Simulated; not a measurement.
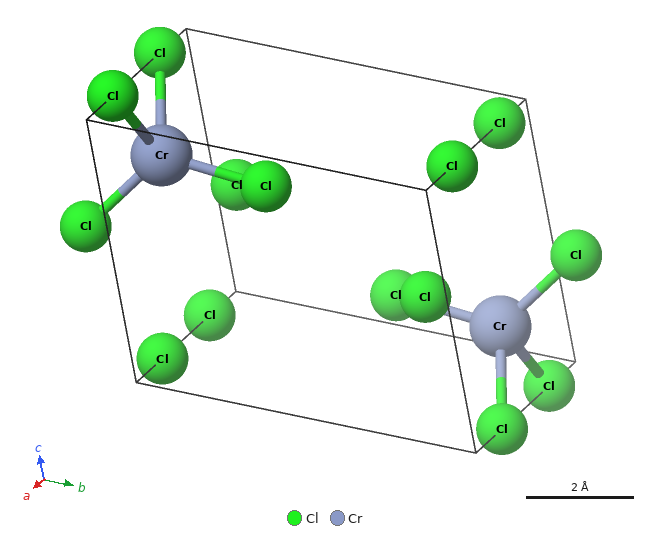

Structure drawing (ball-and-stick), viewed slightly off an axis. The edges of the simulation cell are marked. A few atoms beyond the faces are included.

```yaml
crystal:
  lattice:
    - [0.00000, 6.80420, 0.00000]
    - [5.92973, -3.40210, 0.00000]
    - [-1.84724, 3.40210, -5.68347]
  atoms:
    - { symbol: Cl, position: [0.73690, 0.00000, 0.00000] }
    - { symbol: Cl, position: [0.26310, 0.00000, 0.00000] }
    - { symbol: Cl, position: [0.30765, 0.17440, 0.55910] }
    - { symbol: Cl, position: [0.69235, 0.82560, 0.44090] }
    - { symbol: Cl, position: [0.17873, 0.55276, 0.19530] }
    - { symbol: Cl, position: [0.82127, 0.44724, 0.80470] }
    - { symbol: Cr, position: [0.34131, 0.91264, 0.23002] }
    - { symbol: Cr, position: [0.65869, 0.08736, 0.76998] }
```

Setup: DFT, PAW plane waves, PBE; 420 eV cutoff, a 3×3×3 mesh of k-points, Fermi-Dirac smearing of 0.1 eV, spinor wavefunctions. The state is ferromagnetic.

Predict the Bader charges.

Cr +1.46 e; Cl -0.50 to -0.47 e.

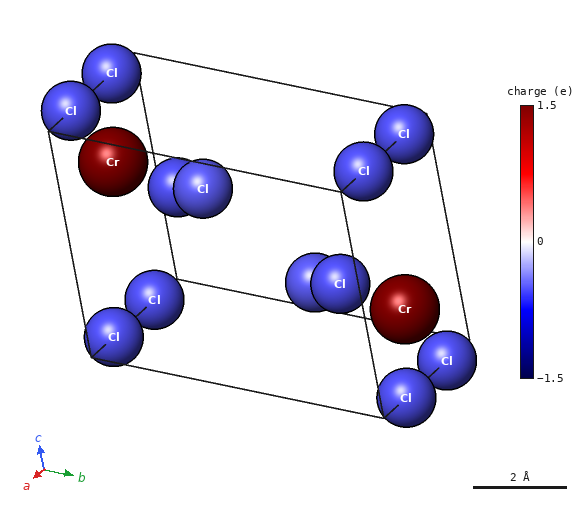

The atoms coloured by those charges.

The geometry is that of a generated cell, made by putting these elements into a known structure type (the compound may or may not exist in this form), without relaxation. The program was used for an electronic-structure calculation on it.

At this level of theory the cell isn't at rest (force components up to 1.2 eV/Å), so its distances can differ from those at equilibrium, the more so the softer the solid, and its magnetic state may change on relaxation.

The run behind this (8 atoms in its input) took 38 s on 4 threads (processor not recorded). The program was a development build.
